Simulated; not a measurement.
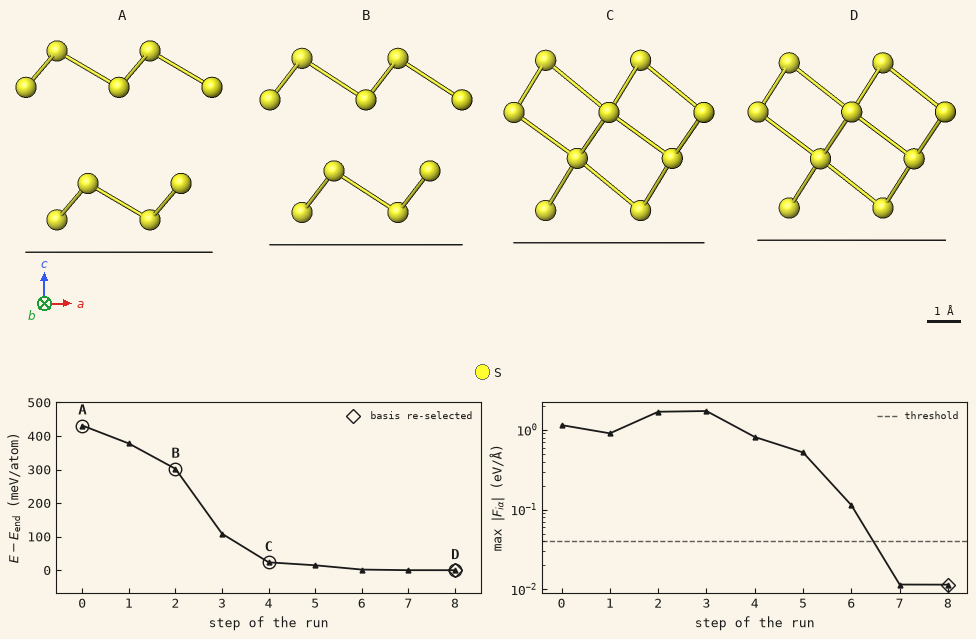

Frames of a relaxation of a free-standing layer of S (a generated structure, set up in P-3m1) (coarse preliminary run), marked on the history of the run. A ball-and-stick model of the 2 × 2 repeat of the cell, outlined in the plane, without the vacuum, seen along the b axis.

These are results of an electronic-structure code, DFT PBE+D3(BJ), scalar-relativistic, plane waves, PAW, not measurements. Settings: plane-wave cutoff 420 eV; k-point mesh 6 × 6 × 1; occupations gaussian; smearing width 0.1 eV; no spin polarisation; cell and atoms relaxed; force threshold 0.04 eV/Å; at most 70 steps.

> Describe the path.

The largest moves relative to the cell and the layer's centre, 0.76 Å, are those of S atoms. In the plane the drawn cell goes a 6.634 → 6.683 Å (+0.7 %), b 6.634 → 6.683 Å (+0.7 %). Near-neighbour distances that change, for instance: S–S 3.534 → 2.411 Å, S–S 2.220 → 2.455 Å. New near contacts form, among them: S–S (3.53 → 2.41 Å). Bond angles that change, for instance: S–S–S 96.7° → 85.8°. Over 7 accepted moves (8 points after the start) the energy falls by 431 meV per atom. Largest force component: 1.1 eV/Å at the start, 0.011 eV/Å at the end. At 1 point the geometry stayed and the basis and grid were re-selected for the new cell (energy shift of less than 0.05 meV per atom at most each time). The program noted that it reset the height of the cell. Energy changes below include the shifts from bases selected anew. From step 0 to 2: S atoms move most (0.39 Å), energy −129 meV per atom. From step 2 to 4: S atoms move most (0.39 Å), energy −279 meV per atom. From step 4 to 8: S atoms move most (0.08 Å), energy −23.4 meV per atom.

```csv
step,"E − E(0), meV/atom","largest force component, eV/Å",note
0,0.00,1.1463,
1,-53.63,0.9033,
2,-129.11,1.6855,
3,-322.69,1.7205,
4,-407.95,0.8133,
5,-416.79,0.5200,
6,-429.59,0.1136,
7,-431.38,0.0115,
8,-431.39,0.0114,"same geometry, new basis"
```

Run time: the PBE+D3(BJ) cell relaxation behind this (4 atoms in its input) took 1.7 min on one thread of Intel Xeon at 2.5 GHz (Skylake/Cascade Lake), with a peak memory of 0.5 GiB. The command was `dft run input.yaml --threads 1 --pin off --max-ram 2560MiB --backend cpu --events-out ev --progress --plain --runs-dir out`. The host was shared with other jobs. The program was a development build.
